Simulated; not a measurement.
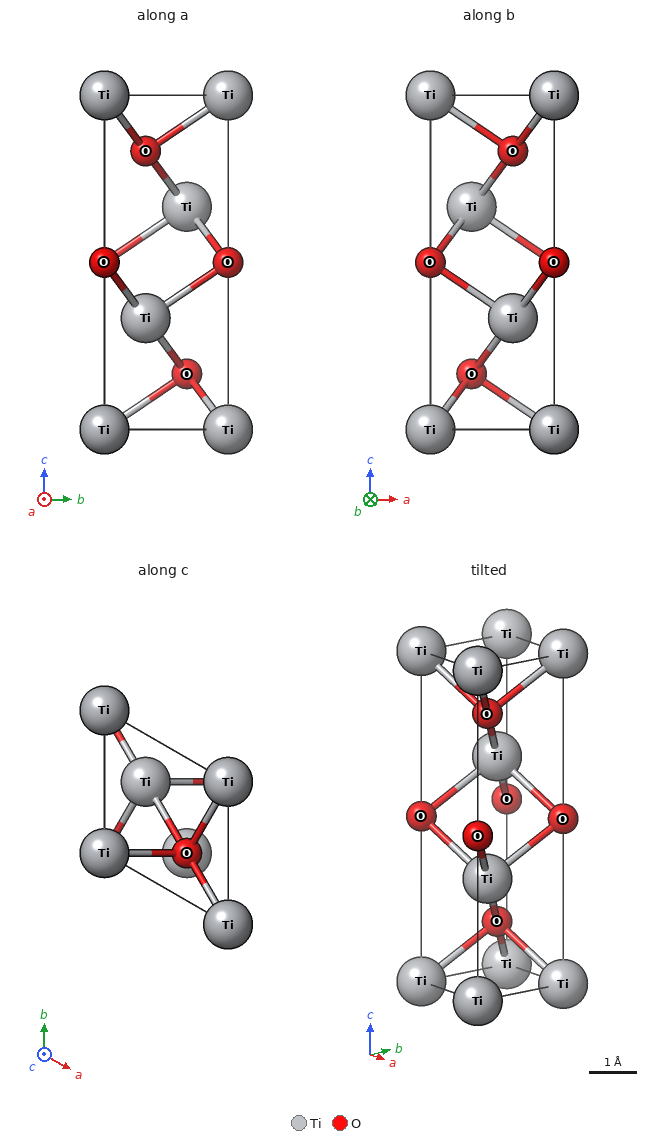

An orthographic ball-and-stick view of the structure, along the a axis, along the b axis, along the c axis and slightly off an axis. Lines trace the edges of the conventional unit cell.

Lattice parameters: a = 3.073 Å, b = 3.073 Å, c = 7.193 Å, α = 90.00°, β = 90.00°, γ = 120.00°.

> Put the structure into a table of Wyckoff sites.

Space group R-3m:H (No. 166).
```
atom  site       x       y       z
  Ti    3a  0.0000  0.0000  0.0000
   O    3b  0.3333  0.6667  0.1667
```

Provenance: a structure type filled with these elements by a generator (whether the compound takes this form wasn't checked). The cell was then strained or its atoms displaced on purpose. The program was used for an electronic-structure calculation on it.

Timing: the run behind this (2 atoms in its input) took 4.9 s of wall time on one thread (processor not recorded). The program was a development build.
